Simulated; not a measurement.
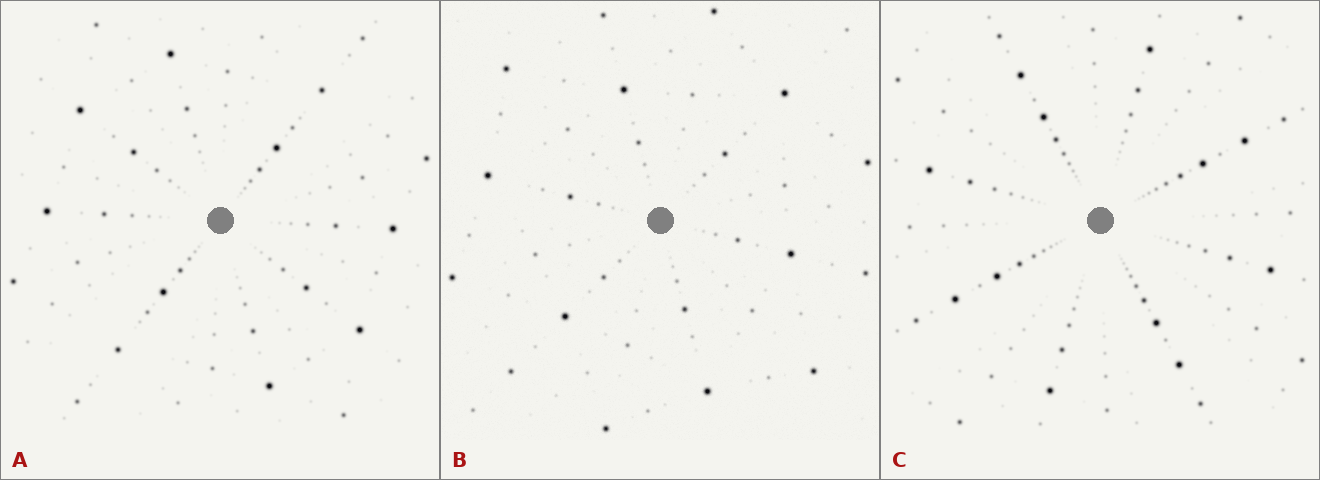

Simulated back-reflection Laue patterns (white X-rays, 0.45 to 2.2 Å, flat plate covering ±45° about the beam, kinematic intensities, seen from the source). Crystal: W, space group Pm-3m (No. 221), a = 2.64 Å. Structure: coordinates from a relaxation with the program, DFT, PBE, plane waves (420 eV) with PAW, scalar-relativistic; the starting structure was generated, so it need not be a known form of this composition.

**The directions [001], [110], [111] point towards the source, in some order. Which is which?**

A: [110], symmetry 2mm (a twofold axis with two mirror lines). B: [111], symmetry 3m (a threefold axis with three mirror lines). C: [001], symmetry 4mm (a fourfold axis with mirror lines). The Laue class is m-3m.

Cost: the PBE relaxation behind this took 9.2 s of wall time on one thread (processor not recorded). The program was a development build.
